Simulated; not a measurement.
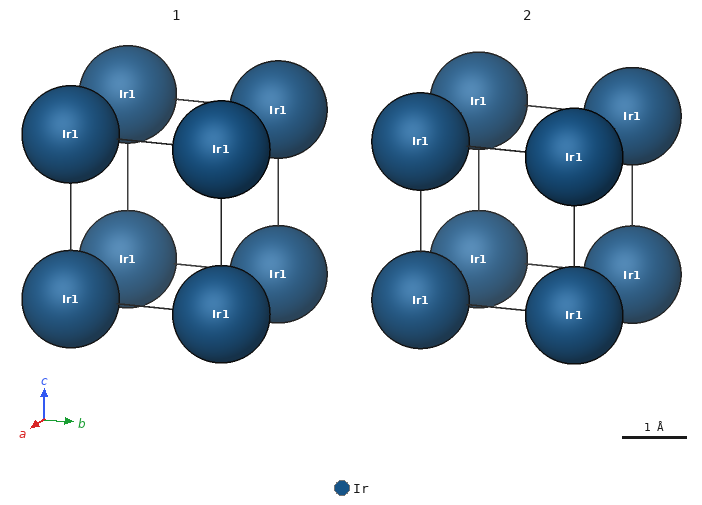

Two geometries of solid Ir (a generated structure, set up in Pm-3m): one is the relaxed structure, the other was perturbed away from it. Style: spheres-only. Shown: the cell of the calculation, slightly off an axis.

Computed with DFT, PBE, PAW with the program's default frozen-core files, scalar-relativistic. (plane-wave cutoff 420 eV; k-point mesh 14 × 14 × 14; occupations fermi dirac; smearing width 0.05 eV; no spin polarisation)

**Which one is perturbed?**

Structure 1 is the perturbed one. The cell is strained by +4.0 % along c and −1.9 % across it (volume 0.0 %), the atoms keeping their fractional coordinates. No relaxation follows. Among the bonded contacts that change: Ir–Ir 2.570 → 2.520 to 2.673 Å. The space group (tolerance 0.01 Å) goes from Pm-3m (No. 221) to P4/mmm (No. 123). Energy change: +38.9 meV per atom. The pressure goes from 0.0 to 1.7 GPa. The principal stresses (compression positive) are −10.7 GPa along c and 7.9 GPa across it. All forces vanish by symmetry.

Timing: of two timed runs behind this, the shorter took 4.2 s of wall time and the longer 6.4 s, on one thread (processor not recorded). The program was a development build.
